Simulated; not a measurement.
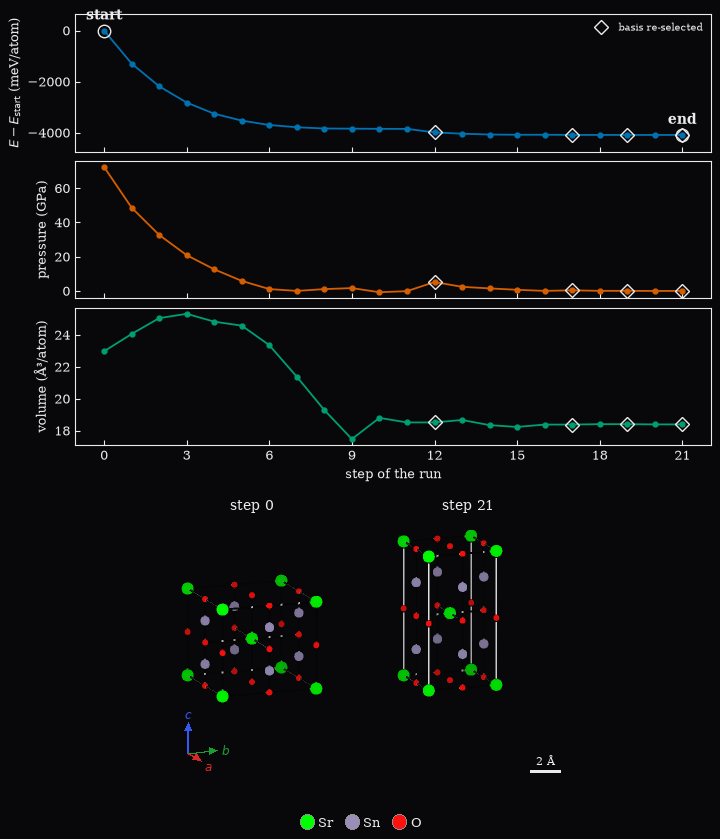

First and last geometry of a relaxation of a crystal of SrSn₂O₃ (a generated structure, set up in I4/mmm) (coarse preliminary run), with the history of the run. The picture is a ball-and-stick view of the conventional cell (2 times the calculation's cell), seen slightly off an axis. Lengths and directions refer to the drawn axes.

These are results of an electronic-structure code, DFT PBE, scalar-relativistic, plane waves, PAW, not measurements. Set-up: plane-wave cutoff 420 eV; k-point mesh 4 × 4 × 4; occupations gaussian; smearing width 0.1 eV; no spin polarisation; cell and atoms relaxed; force threshold 0.04 eV/Å; at most 70 steps.

### Did the run converge, and what did it change?

It converged. No atom moves by more than 0.005 Å relative to the cell. Cell: a = b 6.765 → 4.873 Å (−28.0 %), c 6.024 → 9.295 Å (+54.3 %). Volume −19.9 %. Some distances before and after: O–Sr 3.012 → 4.647 Å, O–Sr 3.382 → 2.436 Å, O–Sn 1.506 → 2.324 Å. Near contacts open: O–Sr (3.01 → 4.65 Å). The space group stays I4/mmm (No. 139). The energy falls by 4085 meV per atom in 17 accepted moves (21 points after the start). All forces vanish by symmetry, so only the cell relaxes. Pressure: 72.43 GPa at the start and 0.02 GPa at the end. The SCF was repeated 4 times at an unchanged geometry on a basis and grid sized afresh for the cell, which shifted the energy by 138 meV per atom at most. The run took 2.7 min on 1 thread of AMD EPYC (Zen 3) (shared host), peak memory 0.45 GiB.

| step | E − E(0), meV/atom | pressure, GPa | volume, Å³/atom | note |
| --- | --- | --- | --- | --- |
| 0 | 0.00 | 72.43 | 22.974 |  |
| 1 | -1291.15 | 48.67 | 24.056 |  |
| 2 | -2180.50 | 32.74 | 25.050 |  |
| 3 | -2817.57 | 20.92 | 25.320 |  |
| 4 | -3254.56 | 12.66 | 24.829 |  |
| 5 | -3522.79 | 5.88 | 24.578 |  |
| 6 | -3696.18 | 1.11 | 23.357 |  |
| 7 | -3783.56 | 0.04 | 21.376 |  |
| 8 | -3832.52 | 1.09 | 19.289 |  |
| 9 | -3839.07 | 1.69 | 17.474 |  |
| 10 | -3845.31 | -0.73 | 18.802 |  |
| 11 | -3847.39 | -0.09 | 18.516 |  |
| 12 | -3985.08 | 5.23 | 18.516 | same geometry, new basis |
| 13 | -4036.23 | 2.42 | 18.670 |  |
| 14 | -4068.63 | 1.51 | 18.347 |  |
| 15 | -4077.36 | 0.68 | 18.233 |  |
| 16 | -4077.36 | 0.06 | 18.382 |  |
| 17 | -4083.69 | 0.40 | 18.382 | same geometry, new basis |
| 18 | -4084.59 | 0.07 | 18.408 |  |
| 19 | -4084.70 | 0.08 | 18.408 | same geometry, new basis |
| 20 | -4084.88 | 0.02 | 18.393 |  |
| 21 | -4084.87 | 0.02 | 18.393 | same geometry, new basis |
